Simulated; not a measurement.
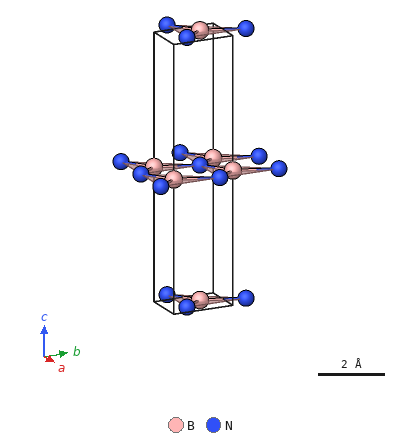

Fig. 1: The input geometry (polyhedral view of the cell of the calculation, seen slightly off an axis; polyhedra are completed across the faces of the cell). An atom can appear more than once, as a periodic image.

# Band-structure calculation of BN

BN (P-6m2, 4 atoms in the cell), computed with DFT r2SCAN, scalar-relativistic, plane waves, PAW, no spin polarisation.

The structure was made by a generator, so it may or may not be a known phase.

Input:
```yaml
crystal:
  lattice:
    - [2.5121490623, 0.0, 0.0]
    - [-1.2560745311, 2.175584906, 0.0]
    - [0.0, 0.0, 8.3518967055]
  atoms:
    - { symbol: B, position: [0.0, 0.0, 0.5] }
    - { symbol: B, position: [0.3333333333, 0.6666666667, 0.0] }
    - { symbol: "N", position: [0.3333333333, 0.6666666667, 0.5] }
    - { symbol: "N", position: [0.6666666667, 0.3333333333, 0.0] }
basis:
  ecutwfc: 500
kpoints:
  mp_grid: { grid: [12, 12, 4] }
  band_path:
    path:
      - [[0.0, 0.0, 0.0], [0.5, 0.0, 0.0], [0.33333333, 0.33333333, 0.0], [0.0, 0.0, 0.0], [0.0, 0.0, 0.5], [0.5, 0.0, 0.5], [0.33333333, 0.33333333, 0.5], [0.0, 0.0, 0.5]]
      - [[0.5, 0.0, 0.5], [0.5, 0.0, 0.0]]
      - [[0.33333333, 0.33333333, 0.5], [0.33333333, 0.33333333, 0.0]]
    npoints: 14
hamiltonian:
  xc: r2scan
scf:
  occupations: { method: gaussian, width: 0.02 }
  n_extra_bands: 10
output:
  forces: true
  stress: true
  eigenvalues: true
  populations: true
  dos: { projected: true, de: 0.02, nscf_kmesh: { grid: [18, 18, 6] } }
  bader: true
  write_density: true
  write_potential: true
  elf: true
  volumetric_format: npy
```

Hardware: 1 thread of Intel Xeon @ 2.70GHz, 189 GiB of memory available, shared host.

Launch command:
```bash
dft run input.yaml --threads 1 --pin off --max-ram 2560MiB --backend cpu --events-out ev --progress --plain --runs-dir out
```

Output:
```
scf.n_extra_bands = 10 over 8 filled bands (N_el = 16.0): the run solves 18 bands
Engine: dft, x86_64-unknown-linux-gnu
Pseudopotentials: kind: paw
Pseudopotential: B, paw, valence charge 3, recommended cutoff 500 eV (meta_gga), B.paw
Pseudopotential: N, paw, valence charge 5, recommended cutoff 500 eV (meta_gga), N.paw
Functional definition: r2SCAN
  parameter k0 = 0.174
  parameter k1 = 0.065
  parameter a1 = 4.9479
  exchange = r2scan_x(k0 = k0, k1 = k1, a1 = a1)
  correlation = r2scan_c
Crystal: 4 atoms, lattice volume = 45.646 Å³
Basis set: ecut = 500 eV, 1165 PW (Γ), exchange–correlation on 80×80×256 points (64 copies of the dense FFT grid, shifted against one another)
Bands: 18, of which v1, the nominal top of the filled ones, is band 8 counted from 1 (7 counted from 0)
Symmetry: 12 space group operations
Space group: P-6m2 (ITA 187), of the structure as read, at distance tolerance 3.6e-5 Å
k-points: 57 of 576 (time reversal used)
Non-local potential: B, projectors of the file, l = 0: 2, l = 1: 2, l = 2: 1
Non-local potential: N, projectors of the file, l = 0: 2, l = 1: 2, l = 2: 1
PAW form: soft (Blöchl's): semilocal exchange-correlation on the pseudo side does not see the compensation charge
PAW frozen core: B, regenerated for the run's functional (the file was generated under x = pbe(κ = 0.804, μ = 0.2195149727645171), c = pbe(β = 0.06672455060314922))
PAW frozen core: N, regenerated for the run's functional (the file was generated under x = pbe(κ = 0.804, μ = 0.2195149727645171), c = pbe(β = 0.06672455060314922))
PAW one-centre angular grid: B, 302 points (default); XC on 160 Gauss nodes
PAW one-centre angular grid: N, 302 points (default); XC on 160 Gauss nodes
Initial density: superposition of atomic densities (neutral atoms: chi_scale 0, normalization atom), corrected by the library's trained network
Initial wavefunctions: pseudopotential atomic-orbital guess
Functional: x = r2scan, c = r2scan; τ floored in thin density (d = 2e-4 eV/Å³)
SCF iter   1: F=—  HF=-1088.070356 eV  |F-HF|=—  |Δ(HF+E_count)|=         —  Δρ=7.83e-3  dr2=1.66e-2  dr2_τ=6.70e-1  ethr=1.77e-3  ⟨swp⟩=6.3  Hψ=5453  notcnv=0  defer=9
preconditioner: auto → none  [insulator: Δε(μ)=4.606 eV  Ē_g=20.124 eV  σ=0.020 eV  W_gap=1.00  n_scr=6 (ndim 8)  ℏωp=22.0 eV  f_vac=0.232  D(μ)=0.00/eV (n_scr^D=0)  ε∞_Penn≈2.2]
SCF iter   2: F=—  HF=-1088.204181 eV  |F-HF|=—  |Δ(HF+E_count)|=   1.34e-1  Δρ=4.97e-3  dr2=4.27e-3  dr2_τ=2.94e-4  ethr=1.04e-4  ⟨swp⟩=2.8  Hψ=2533  notcnv=0  defer=169
SCF iter   3: F=—  HF=-1088.204441 eV  |F-HF|=—  |Δ(HF+E_count)|=   2.60e-4  Δρ=9.27e-4  dr2=3.36e-4  dr2_τ=1.32e-4  ethr=2.67e-5  ⟨swp⟩=3.3  Hψ=1730  notcnv=0  defer=169
SCF iter   4: F=—  HF=-1088.204379 eV  |F-HF|=—  |Δ(HF+E_count)|=   6.20e-5  Δρ=3.18e-4  dr2=3.67e-5  dr2_τ=2.39e-6  ethr=2.10e-6  ⟨swp⟩=2.1  Hψ=1257  notcnv=0  defer=169
SCF iter   5: F=—  HF=-1088.204371 eV  |F-HF|=—  |Δ(HF+E_count)|=   8.05e-6  Δρ=1.39e-4  dr2=6.24e-6  dr2_τ=5.78e-7  ethr=2.30e-7  ⟨swp⟩=2.1  Hψ=1319  notcnv=0  defer=169
SCF iter   6: F=—  HF=-1088.204372 eV  |F-HF|=—  |Δ(HF+E_count)|=   4.34e-7  Δρ=6.71e-5  dr2=1.51e-6  dr2_τ=3.36e-8  ethr=3.90e-8  ⟨swp⟩=2.1  Hψ=1051  notcnv=0  defer=169
SCF iter   7: F=—  HF=-1088.204372 eV  |F-HF|=—  |Δ(HF+E_count)|=   4.22e-8  Δρ=1.92e-5  dr2=1.22e-7  dr2_τ=2.06e-9  ethr=9.43e-9  ⟨swp⟩=2.5  Hψ=1324  notcnv=0  defer=169
SCF iter   8: F=-1088.204372 eV  HF=-1088.204372 eV  |F-HF|=2.57e-11  |Δ(HF+E_count)|=   1.68e-8  Δρ=2.01e-6  dr2=1.27e-9  dr2_τ=2.56e-11  ethr=6.25e-10  ⟨swp⟩=12.8  Hψ=6091  notcnv=0
SCF 1 converged in 8 iterations: F = -1088.204372 eV  dr2 = 1.27e-9
  greatest PAW one-centre occupation: 0.804 electrons in one spin orbital (limit 2), on the N atom at site 2 (counted from 0), in its partial waves of l = 0
```

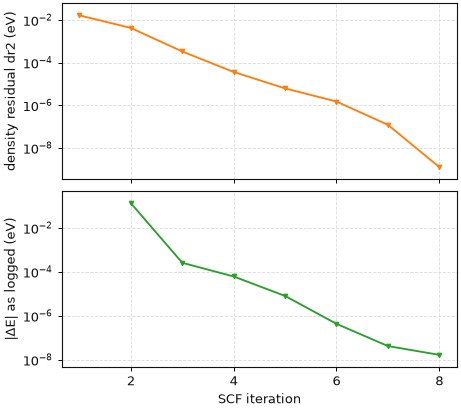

Fig. 2: Convergence of the self-consistent field: density residual dr2 and size of the energy change against the SCF iteration. The residual falls at every step.

```
NSCF: frozen V_eff on 129 k-points
NSCF: frozen V_eff on 148 k-points
SCF converged after 8 iterations
Free energy (F): -1088.204372 eV
Harris-Foulkes:  -1088.204372 eV  (|F-HF|=2.57e-11)
Internal energy: -1088.204372 eV  (E = F + TS)
E sigma→0 (E₀):  -1088.204372 eV
Fermi energy:    4.601686 eV
--- Per-component energies (eV) ---
  E_band       = -82.796736
  E_kinetic    = 365.674675
  E_local      = -957.163552  (includes V_loc(G=0)·N_el)
  E_nonlocal   = 113.816812
  E_hartree    = 339.484918
  E_xc         = -181.454290
  E_vxc        = -251.856633  (∫ρ·V_xc dr)
  E_paw        = -419.501648  (= ΣΔE_a)
  E_vpaw       = -46.849288  (= ΣTr[D̂ρ^β])
  E_aug_tail   = 0.000042  (compensation charges beyond the density's cutoff)
  E_vtau       = 14.611632  (kinetic-family band-sum trace: ∫τ·v_τ [+ j·A + Jᵃ·Aᵃ] dr)
  E_ewald      = -348.965316
  E_core_change = -0.096013  (= ΣΔE_core)
  E_smearing   = -0.000000  (= −TS)
  E_closure    = -0.000000  (closes the sum)
  Σ components = -1088.204372   (vs F -1088.204372, Δ=0.00e0)
--- Forces (eV/Å), atoms counted from 1 ---
  atom   1  B      0.00000000     0.00000000    -0.00000000
  atom   2  B     -0.00000000     0.00000000    -0.00000000
  atom   3  N      0.00000000     0.00000000     0.00000000
  atom   4  N      0.00000000     0.00000000     0.00000000
  max |Σ_I F_I| component: 9.25e-17 eV/Å
--- Stress (GPa, compression-positive) ---
       -4.014338       0.000000      -0.000000
        0.000000      -4.014338      -0.000000
       -0.000000      -0.000000      -0.836549
  P = ⅓ Tr σ = -2.9551 GPa (-29.551 kbar)
--- Band table (eV; the first three rows and the last of 57) ---
  k-point 0: bands = ["-16.3493", "-16.3094", "-3.3707", "-2.7566", "0.9056", "0.9056", "0.9154", "0.9154", "6.9186", "10.4174", "12.9799", "14.6135", "14.6135", "14.6272", "14.6272", "15.7597", "16.6749", "17.6723"]
  k-point 1: bands = ["-16.3439", "-16.3149", "-3.2887", "-2.8556", "0.9057", "0.9057", "0.9154", "0.9154", "7.2788", "9.5674", "13.7309", "14.6146", "14.6146", "14.6260", "14.6260", "15.4762", "16.8394", "17.4831"]
  k-point 2: bands = ["-16.3340", "-16.3248", "-3.0849", "-3.0761", "0.9057", "0.9057", "0.9154", "0.9154", "8.2553", "8.2587", "14.6161", "14.6161", "14.6245", "14.6245", "14.7679", "14.7688", "17.1435", "17.1578"]
  k-point 56: bands = ["-12.6120", "-12.6024", "-5.8173", "-5.8087", "-5.2009", "-5.1915", "2.2746", "2.2847", "7.5867", "7.5976", "14.6997", "15.0046", "16.4136", "17.6971", "17.7215", "18.0314", "19.1249", "20.9159"]
--- Löwdin populations: 4 sites ---
  site symbol       q [e]
     0      B      2.5433
     1      B      2.5435
     2      N      5.3904
     3      N      5.3908
  spilling = 0.008258 (of n_electrons = 16.000000)
--- Bader charges: 4 sites ---
  site symbol  charge [e]  shift [e]
     0      B      2.2992     0.0003
     1      B      2.2992     0.0003
     2      N     -2.2989     0.0003
     3      N     -2.2994     0.0003
  estimated error of the sums over rays = 3.2e-4 e
```

File bader_charges.tsv:
```
# site	symbol	x_ang	y_ang	z_ang	partial_charge_e	electrons	volume_ang3	relative_density_drop	shared_charge_e	partial_wave_shift_e
# quadrature_error_electrons = 3.2e-4
0	B	0.0000	0.0000	4.1759	2.29916	2.70084	2.18	-	2.29916	0.00030
1	B	0.0000	1.4504	0.0000	2.29916	2.70084	2.21	-	2.29916	0.00030
2	N	0.0000	1.4504	4.1759	-2.29895	9.29895	20.33	-	-2.29895	0.00030
3	N	1.2561	0.7252	0.0000	-2.29936	9.29936	20.27	-	-2.29936	0.00030
```

File populations.tsv:
```
# site	symbol	l	j	q
# orbitals = lowdin
# n_electrons = 16.000000
# spilling = 0.008258
0	B	0_2S	-	0.621386
0	B	1_2P	-	1.921872
1	B	0_2S	-	0.621390
1	B	1_2P	-	1.922074
2	N	0_2S	-	1.170680
2	N	1_2P	-	4.219672
3	N	0_2S	-	1.170627
3	N	1_2P	-	4.220164
```

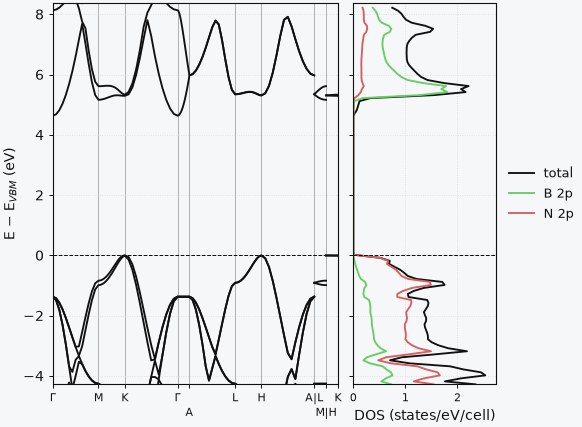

Fig. 3: Band structure along Γ–M–K–Γ–A–L–H–A|L–M|H–K and density of states (projected on Löwdin-orthogonalised atomic shells), with energies from the valence-band top. There is a gap of 4.63 eV on this path, indirect, from H to Γ.

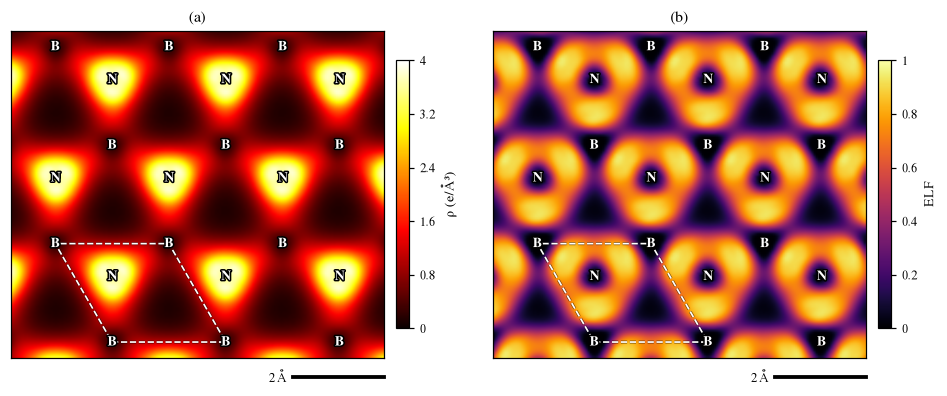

Fig. 4: (a) valence charge density (pseudo); (b) electron localisation function on the (001) plane of the conventional cell. The section cuts through B and N sites. Away from the nuclei the density in this plane falls to 0.13 e/Å³ at its lowest. The plotted fields are those of the smooth pseudo-waves, so they aren't physical inside the PAW spheres.

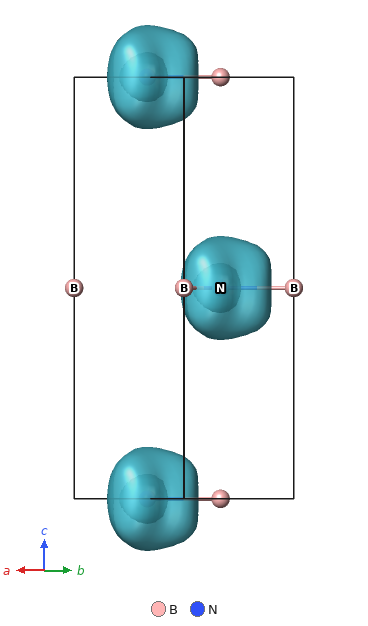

Fig. 5: Isosurface of the ELF at 0.7 (cyan), seen along [110]. Only the valence region is drawn (cores and ρ < 0.01 e/Å³ removed). Sticks mark near contacts. The outline is the cell set on symmetry axes.

Key numbers:

```tsv
quantity	value
outcome	converged
space group (tolerance 0.01 Å)	P-6m2 (187)
electrons treated	16
free energy	−1088.2044 eV
Fermi energy	4.602 eV
gap on the k-point mesh	4.63 eV
gap on the band path	4.63 eV
pressure	−2.96 GPa
largest force (length of the vector)	under 0.001 eV/Å
wall time	77 s
peak memory	0.46 GiB
```
